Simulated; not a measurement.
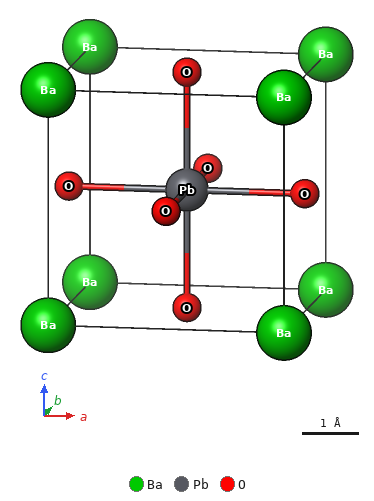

Normal modes of solid BaPbO$_{3}$ (a generated structure) at a fixed volume, at the zone centre. A ball-and-stick model of the cell of the calculation, seen slightly off an axis. Only the shorter bonds are drawn.

These are results of DFT PBE+D3(BJ), scalar-relativistic, plane waves, PAW, not measurements. Settings: plane-wave cutoff 420 eV; k-point mesh 8 × 8 × 8; occupations fermi dirac; smearing width 0.15 eV; no spin polarisation.

The frequencies depend somewhat on the k-mesh and the smearing.

Question: Which optical modes does it have, at what frequencies, and is it stable there?

Answer: The calculation's cell holds 5 atoms, so there are 12 optical modes, in 4 levels. The optical modes span 3T₁u + T₂u. No level is unstable.

| level | symmetry | frequency (cm⁻¹) | activity |
| --- | --- | --- | --- |
| 1 | T₁u | 49 | infrared-active |
| 2 | T₂u | 88 | silent |
| 3 | T₁u | 132 | infrared-active |
| 4 | T₁u | 553 | infrared-active |

The crystal is a metal, so free carriers screen the infrared response.

The modes drawn as arrows (one member of each degenerate set):

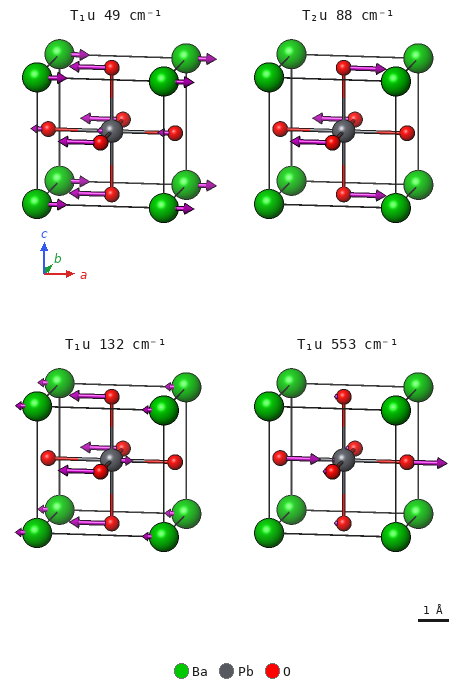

Timing: the PBE+D3(BJ) phonon run behind this took 65 s (wall time) on 2 threads of Arm Neoverse V2, with a peak memory of 1.2 GiB. Launch command: `dft run input.yaml --threads 2 --pin off --max-ram 5120MiB --backend cpu --events-out ev --progress --plain --runs-dir out`. The host was shared, and the program was a development build.
